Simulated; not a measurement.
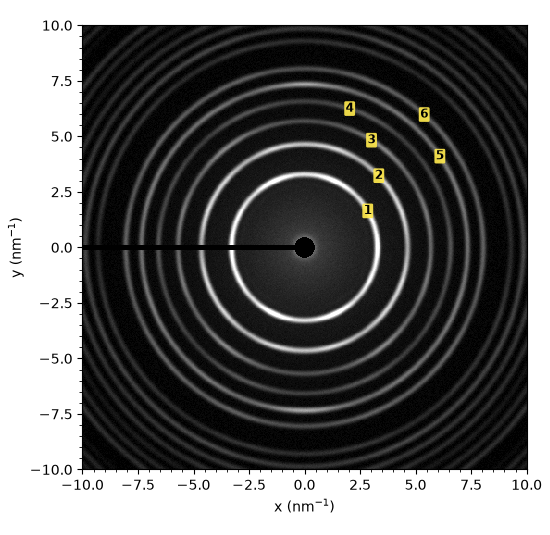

Simulated electron diffraction rings at 120 kV (λ = 0.0335 Å), scale in nm⁻¹ (radius = 1/d), for a sample with fibre texture (March–Dollase model, fibre axis vertical in the picture). Kinematic intensities with B = 0.3 Å² for all atoms, without multiple scattering; brightness goes as intensity to the power 0.5, clipped at the top, with counting noise. Reflections closer than the ring width show as one ring.

The sample is InSb, space group Fm-3m, a = 6.087 Å, b = 6.087 Å, c = 6.087 Å, α = 90.00°, β = 90.00°, γ = 90.00°. Structure used: coordinates from a relaxation with DFT, PAW plane waves, r2scan, spin-orbit; the starting structure was generated, so it need not be a known form of this composition.

Question: Index rings 1 to 6.

Answer:
```
ring     radius  d (Å)  hkl
   1  3.29 nm⁻¹   3.04  200
   2  4.65 nm⁻¹   2.15  220
   3  5.69 nm⁻¹  1.757  222
   4  6.57 nm⁻¹  1.522  400
   5  7.35 nm⁻¹  1.361  420
   6  8.05 nm⁻¹  1.242  422
```

Question: Which lattice planes lie preferentially normal to the fibre axis?

Answer: The (4 2 0) planes: ring 5 is concentrated at the top and bottom of the pattern (March parameter 0.35).

Cost: the run behind this (2 atoms in its input) took 96 s (wall time) on 2 threads of Arm Neoverse N1, with a peak memory of 0.72 GiB. Command: `dft run input.yaml --threads 2 --pin off --max-ram 3584MiB --backend cpu --events-out ev --progress --plain --runs-dir out`. The host was shared with other jobs. The program was a development build.
